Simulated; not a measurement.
A series of calculations on EuF2

## 1. Relaxation

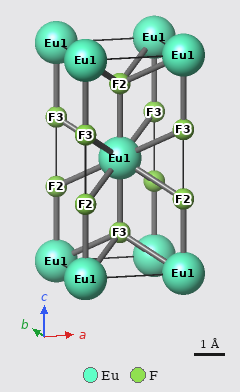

This is the input geometry for a relaxation of a crystal of EuF2 (built on the MoSi2 type). The picture is a ball-and-stick view of the conventional cell (2 times the calculation's cell), seen slightly off an axis. Lengths and directions refer to the drawn axes.

Case: volume × 1.070.

The calculation used DFT PBE, scalar-relativistic, plane waves, PAW.

Input
```yaml
crystal:
  lattice:
    - [-1.7424518314, 1.7424518314, 3.7875754001]
    - [1.7424518314, -1.7424518314, 3.7875754001]
    - [1.7424518314, 1.7424518314, -3.7875754001]
  atoms:
    - { symbol: Eu, position: [0.0, 0.0, 0.0], spin: 7.41 }
    - { symbol: F, position: [0.3408696048, 0.3408696048, 0.0] }
    - { symbol: F, position: [0.6591303952, 0.6591303952, 0.0] }
basis:
  ecutwfc: 420
  ecutrho_ratio: 4
kpoints:
  mp_grid: { grid: [14, 14, 14] }
hamiltonian:
  xc: pbe
scf:
  occupations: { method: gaussian, width: 0.05 }
output:
  forces: true
  stress: true
  eigenvalues: true
  populations: true
magnetization:
  spin_polarized: true
relax:
  f_tol: 0.01
  max_steps: 40
  cell: { stress_tol: 0.1, fix: [volume] }
```

Run as
```bash
dft run input.yaml --threads 2 --pin off --max-ram 2662MiB --backend cpu --events-out ev --progress --plain --runs-dir out
```

What does the optimiser find from here?

Answer. The energy falls by 0.8 meV per cell of the calculation in 2 accepted moves (4 points after the start). The largest force component goes from 0.028 to 0.0015 eV/Å. Pressure: −4.19 GPa at the start and −4.01 GPa at the end. The line search rejected the trial step at point 1 of the run, counted from 0. The SCF was repeated once at an unchanged geometry on a basis and grid sized afresh for the cell, which shifted the energy by less than 0.05 meV per cell of the calculation at most. No atom moves by more than 0.005 Å relative to the cell. The drawn cell changes at constant volume: a = b 3.485 → 3.495 Å (+0.3 %), c 7.575 → 7.531 Å (−0.6 %). Among the contacts that change: Eu1–F2 2.582 → 2.565 Å, Eu1–Eu1 3.485 → 3.495 Å, Eu1–F2 (another image) 2.743 → 2.748 Å. The space group stays I4/mmm (No. 139).

Final geometry:

```
Eu F
1.0
    -1.74753    1.74753    3.76560
     1.74753   -1.74753    3.76560
     1.74753    1.74753   -3.76560
Eu F
1 2
Direct
  0.00000 0.00000 0.00000
  0.34056 0.34056 0.00000
  0.65944 0.65944 0.00000
```

Limits of the set-up: 4f states are treated without a Hubbard U.

## 2. Relaxation

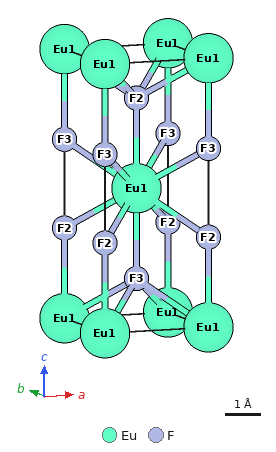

Starting structure of crystalline EuF2 (built on the MoSi2 type). The picture is a ball-and-stick view of the conventional cell (2 times the calculation's cell), seen slightly off an axis. Lengths and directions refer to the drawn axes.

Theory: DFT PBE, scalar-relativistic, plane waves, PAW.

Input
```yaml
crystal:
  lattice:
    - [-1.6206009838, 1.6206009838, 3.966489646]
    - [1.6206009838, -1.6206009838, 3.966489646]
    - [1.6206009838, 1.6206009838, -3.966489646]
  atoms:
    - { symbol: Eu, position: [0.0, 0.0, 0.0], spin: 7.0 }
    - { symbol: F, position: [0.3353, 0.3353, 0.0] }
    - { symbol: F, position: [0.6647, 0.6647, 0.0] }
basis:
  ecutwfc: 420
  ecutrho_ratio: 4
kpoints:
  mp_grid: { grid: [14, 14, 14] }
hamiltonian:
  xc: pbe
scf:
  occupations: { method: gaussian, width: 0.05 }
output:
  forces: true
  stress: true
  eigenvalues: true
  populations: true
magnetization:
  spin_polarized: true
relax:
  f_tol: 0.01
  max_steps: 60
  cell: { stress_tol: 0.04 }
```

Launched with:
```bash
dft run input.yaml --threads 2 --pin off --max-ram 2662MiB --backend cpu --events-out ev --progress --plain --runs-dir out
```

What does the optimiser find from here?

The energy falls by 70.2 meV per atom in 7 accepted moves (10 points after the start). Largest force component: 1 eV/Å at the start, 0.00029 eV/Å at the end. Pressure: 0.52 GPa at the start and 0.00 GPa at the end. The SCF was repeated 3 times at an unchanged geometry on a basis and grid sized afresh for the cell, which shifted the energy by 4.1 meV per atom at most. The largest moves relative to the cell, 0.043 Å, are those of F2 and F3. F2 goes along +c. Eu stays in place. The volume changes by +3.2 %, with a = b 3.241 → 3.396 Å (+4.8 %), c 7.933 → 7.457 Å (−6.0 %). Near-neighbour distances that change, for instance: Eu1–Eu1 3.241 → 3.396 Å, Eu1–F2 2.660 → 2.543 Å, Eu1–F2 (another image) 2.638 → 2.678 Å. Among the angles between lasting bonds that change: Eu1–F2–Eu1 120.6° → 127.4°, Eu1–F2–Eu1 119.7° → 116.3°, Eu1–F2–Eu1 75.8° → 78.7°. The space group stays I4/mmm (No. 139).

The structure at the end:

```xyz
3
Lattice="-1.6978 1.6978 3.7284 1.6978 -1.6978 3.7284 1.6978 1.6978 -3.7284" Properties=species:S:1:pos:R:3 pbc="T T T"
Eu    0.0000    0.0000    7.4568
F     1.6978    1.6978   -1.1855
F     0.0000    0.0000    4.9139
```

The end point in the same view:

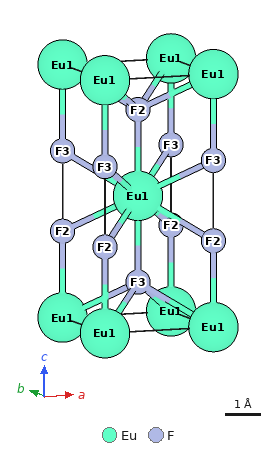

Limits of the set-up: 4f states are treated without a Hubbard U.

## 3. A change

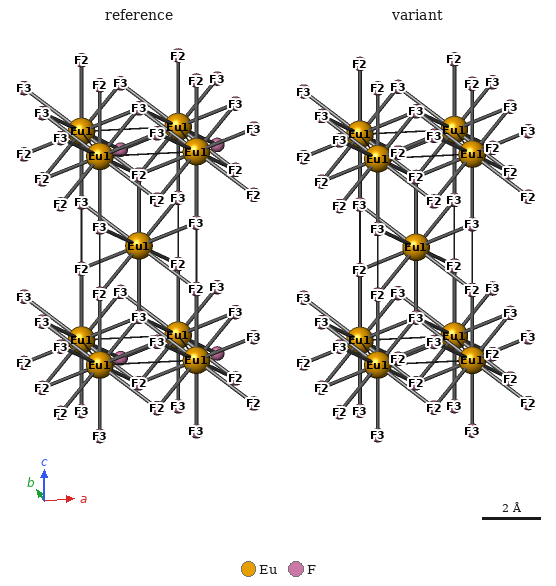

Left: solid EuF$_{2}$ (built on the MoSi2 type). Right: the same structure after one change, at the same scale. The picture is a ball-and-stick view of the conventional cell (2 times the calculation's cell), seen slightly off an axis. Lengths and directions refer to the drawn axes.

Computed with an electronic-structure code, DFT PBE, scalar-relativistic, plane waves, PAW. (plane-wave cutoff 420 eV; k-point mesh 14 × 14 × 14; occupations gaussian; smearing width 0.05 eV; collinear spin)

**What was changed?**

The volume is changed by −5.5 %. The cell's shape and the atoms are relaxed at that volume.

**How do the computed properties respond?**

Energy change: +10.9 meV per atom. The pressure goes from 0.0 to 4.7 GPa. The absolute magnetisation stays at 7.06 μB per cell. Cell: a = b 3.396 → 3.319 Å (−2.2 %), c 7.457 → 7.374 Å (−1.1 %). Volume −5.5 %. The atoms keep their places relative to the cell (all moves are under 0.005 Å). Some distances before and after: Eu–F 2.678 → 2.624 Å, Eu–F 2.543 → 2.513 Å. The space group stays I4/mmm (No. 139).

Limits of the set-up: 4f states are treated without a Hubbard U.

Wall times with 3 atoms in the input: PBE fixed-volume relaxation (2 runs), 74 to 84 s each; PBE cell relaxation, 2.8 min. They ran on 2 threads of Arm Neoverse V2. Each time covers all that its run computed. The hosts were shared, so the times are rough. The program was a development build.
